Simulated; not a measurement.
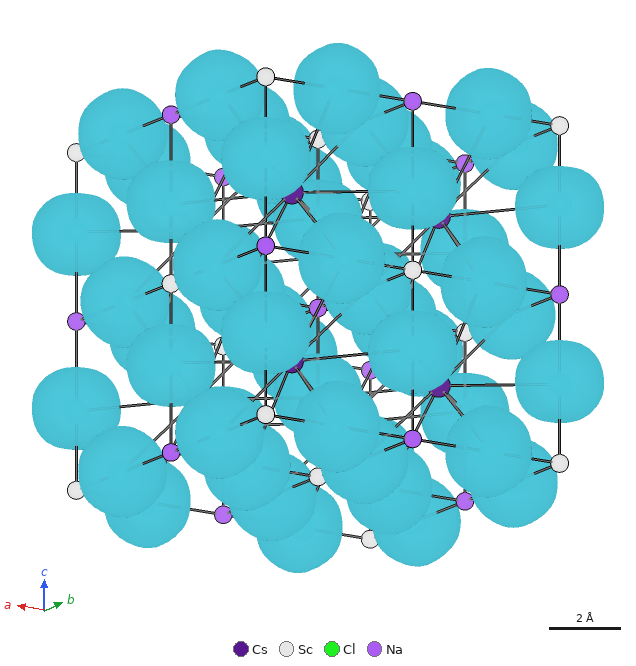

Figure. Cs2NaScCl6. Isosurface of the ELF at 0.65 (cyan), seen at an oblique angle. Only the valence region is drawn (cores and ρ < 0.01 e/Å³ removed). Sticks mark near contacts.

Space group Fm-3m; built by placing these elements on a known structure type; not relaxed (largest force 1.6 eV/Å); computed pressure about 10 GPa in this cell.

Theory: DFT, PAW plane waves, PBE.

In a PAW calculation such maps are meaningful between the atoms, not at the nuclei.

```
Cs Sc Cl Na
1.0
     9.94441    0.00000    0.00000
     0.00000    9.94441    0.00000
     0.00000    0.00000    9.94441
Cs Sc Cl Na
8 4 24 4
Direct
  0.25000 0.25000 0.25000
  0.75000 0.75000 0.25000
  0.75000 0.25000 0.75000
  0.25000 0.75000 0.75000
  0.75000 0.25000 0.25000
  0.25000 0.75000 0.25000
  0.25000 0.25000 0.75000
  0.75000 0.75000 0.75000
  0.00000 0.00000 0.00000
  0.50000 0.50000 0.00000
  0.50000 0.00000 0.50000
  0.00000 0.50000 0.50000
  0.23420 0.00000 0.00000
  0.73420 0.50000 0.00000
  0.73420 0.00000 0.50000
  0.23420 0.50000 0.50000
  0.00000 0.23420 0.00000
  0.50000 0.73420 0.00000
  0.50000 0.23420 0.50000
  0.00000 0.73420 0.50000
  0.76580 0.00000 0.00000
  0.26580 0.50000 0.00000
  0.26580 0.00000 0.50000
  0.76580 0.50000 0.50000
  0.50000 0.26580 0.00000
  0.00000 0.76580 0.00000
  0.00000 0.26580 0.50000
  0.50000 0.76580 0.50000
  0.00000 0.00000 0.23420
  0.50000 0.50000 0.23420
  0.50000 0.00000 0.73420
  0.00000 0.50000 0.73420
  0.50000 0.00000 0.26580
  0.00000 0.50000 0.26580
  0.00000 0.00000 0.76580
  0.50000 0.50000 0.76580
  0.50000 0.00000 0.00000
  0.00000 0.50000 0.00000
  0.00000 0.00000 0.50000
  0.50000 0.50000 0.50000
```

Question: Where are the electrons localised?

Answer: At this value the surface marks out 24 regions wrapped around Cl (the valence shell of each), counted in one cell of 40 atoms. Any copies at cell faces, edges or corners count once.

Values along the shortest contacts:
Sc–Cl (2.33 Å): the ELF peaks at about 0.85 in the valence shell of Cl, 0.7 Å from its nucleus, and is about 0.35 at the midpoint. Na–Cl (2.64 Å): the ELF peaks at about 0.85 in the valence shell of Cl, 0.8 Å from its nucleus, and is about 0.40 at the midpoint: a closed-shell, largely ionic contact.

Question: How much charge does the calculation move between the atoms?

Answer: Electrons move from Cs, Sc and Na towards Cl. Bader charges: Cs +0.85, Sc +1.87, Cl −0.74 and Na +0.86 e.

Time and hardware: the run behind this (10 atoms in its input) took 76 s of wall time on one thread of Arm Neoverse V2, with a peak memory of 0.76 GiB. Launch command: `dft run input.yaml --threads 1 --pin off --max-ram 2560MiB --backend cpu --events-out ev --progress --plain --runs-dir out`. The host was shared, and the program was a development build.
